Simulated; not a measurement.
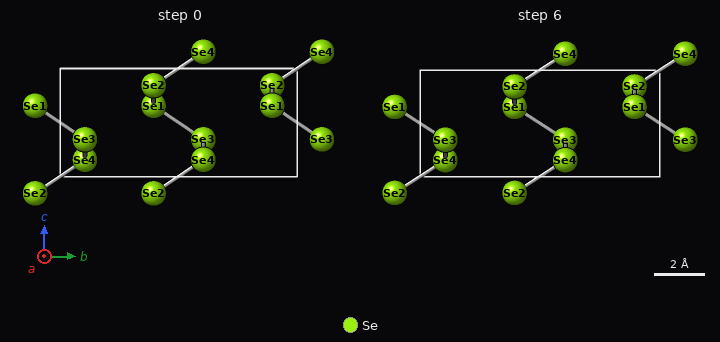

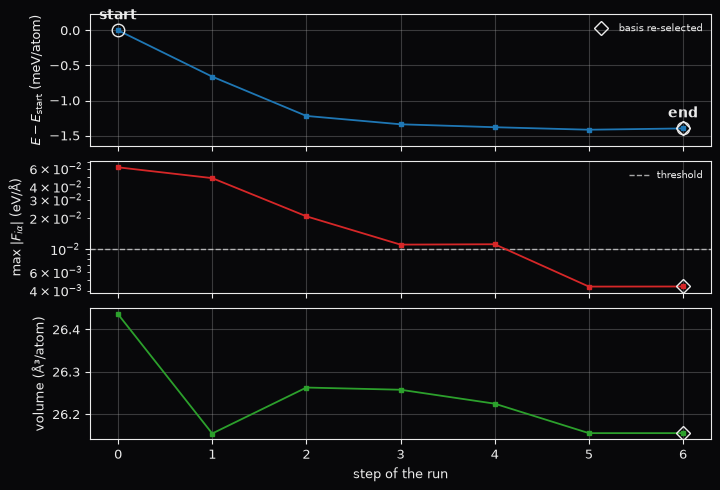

First and last geometry of a relaxation of solid Se (built on the alpha-gallium_64 type), with the history of the run. Style: ball-and-stick. Shown: the conventional cell (2 times the calculation's cell), along the a axis. Lengths and directions refer to the drawn axes.

Case: alpha-gallium type (Cmce, No. 64).

Theory: DFT PBE, scalar-relativistic, plane waves, PAW. (plane-wave cutoff 420 eV; k-point mesh 10 × 10 × 10; occupations gaussian; smearing width 0.1 eV; no spin polarisation; cell and atoms relaxed; force threshold 0.01 eV/Å; at most 80 steps)

Question: Read the history and describe the run.

Answer: It converged. The largest moves relative to the cell, 0.009 Å, are those of Se1, Se2, Se3 and Se4. Se1 goes along [0 −1 −3]. The drawn cell changes as follows: a 5.128 → 5.089 Å (−0.8 %), b 9.512 → 9.626 Å (+1.2 %), c 4.335 → 4.272 Å (−1.5 %); the volume changes by −1.1 %. Near-neighbour distances that change, for instance: Se1–Se2 2.692 → 2.674 Å, Se1–Se3 2.411 → 2.421 Å. The space group stays Cmce (No. 64). Over 5 accepted moves (6 points after the start) the energy falls by 1.4 meV per atom. Largest force component: 0.062 eV/Å at the start, 0.0044 eV/Å at the end. The pressure goes from −0.26 to 0.02 GPa. At 1 point the geometry stayed and the basis and grid were re-selected for the new cell (energy shift of less than 0.05 meV per atom at most each time). The run took about 4 core-minutes on a shared host.
